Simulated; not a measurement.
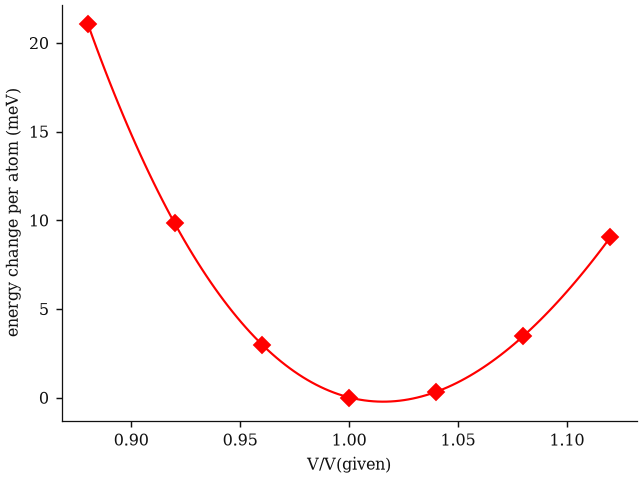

The plot gives the computed energy change per atom against V/V(given).

Computed with an electronic-structure code: plane-wave DFT, scalar-relativistic PAW made under PBE with cores redone for the functional, no dispersion; the given relaxed cell is scaled uniformly, energy at zero smearing counts from the unscaled cell, pressure at the given Fermi-Dirac smearing is positive in compression. Level: revPBE, no spin polarisation.

Q: For which of these solids was it computed?
A. Ir, P6_3/mmc (No. 194), 14.7 Å³/atom
B. Ca, Fd-3m (No. 227), 83.4 Å³/atom
C. Se, Im-3m (No. 229), 20.7 Å³/atom

A: B, Ca: energy change per atom from 0.00 meV to 21.08 meV, V0 84.66 Å³/atom, B0 3.78 GPa. The others give: Ir, energy change per atom from 0 meV to 277 meV, V0 14.69 Å³/atom, B0 332 GPa; Se, energy change per atom from 0.00 meV to 85.26 meV, V0 20.81 Å³/atom, B0 67.2 GPa.

Run times: 21 timed runs behind this (revPBE equation of state) took 0.73 to 2.1 s of wall time each (median 1 s), on 2 threads of various AMD EPYC and Intel Xeon processors. The hosts were shared, and the program was a development build.
